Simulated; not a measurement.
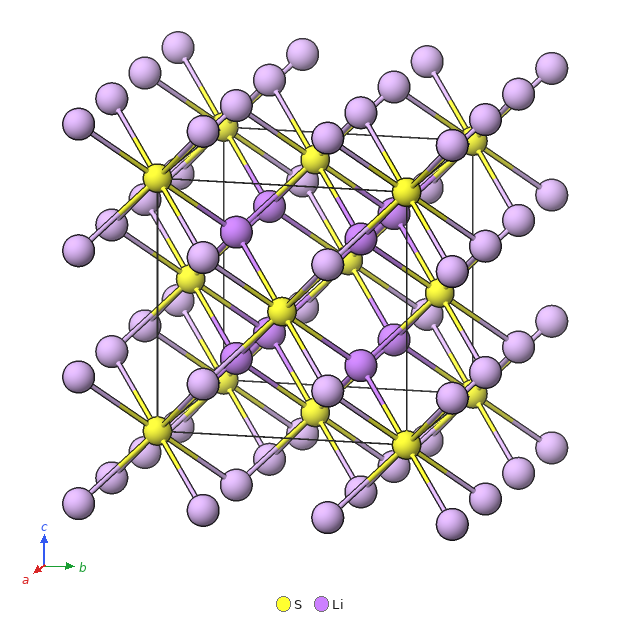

Crystal structure, ball-and-stick style, seen slightly off an axis. The frame is the drawn cell (a repeat of the simulation cell); atoms at its boundary are shown with their periodic copies. Bonded atoms from the next cells complete the picture, in fainter colours.

Li2S, a = 5.691 Å, b = 5.691 Å, c = 5.691 Å, α = 90.00°, β = 90.00°, γ = 89.51°. Strictly the space group is Immm (No. 71, within 0.01 Å). It is a distorted form of a face-centred cubic structure, space group Fm-3m (No. 225) within 0.25 Å: antifluorite. Its origin is a structure type filled with these elements by a generator (whether the compound takes this form wasn't checked). The cell was then strained or its atoms displaced on purpose. It went into a calculation with the program.

This one geometry was computed with an electronic-structure code (DFT, plane waves, PAW) at three levels of theory: PBE, r2SCAN and HSE06. It was relaxed with r2SCAN and then strained.

> How does the band gap change with the level of theory?

PBE: a gap of 3.37 eV, indirect; r2SCAN: a gap of 3.86 eV, indirect; HSE06: a gap of 4.32 eV, indirect.

> Collect the results in a table.

| level | cutoff (eV) | k-mesh of the run's cell | gap (eV) | pressure (GPa) |
| --- | --- | --- | --- | --- |
| PBE | 420 | 8×8×8 | 3.37 | 0.3 |
| r2SCAN | 500 | 8×8×8 | 3.86 | 0.0 |
| HSE06 | 420 | 6×6×6 | 4.32 | -0.4 |

Gaps are taken on the k-mesh, the band path or extra points of each run.

Wall times with 3 atoms in the input: PBE single point, 3.3 s; r2SCAN single point, 8.1 s; HSE06 single point, 2.5 min. They ran on 4 threads (processor not recorded). Launch command: `dft run input.yaml --threads 4 --pin off --max-ram 3686MiB --backend cpu --events-out ev --progress --plain --runs-dir out`. Each time covers all that its run computed. The program was a development build.
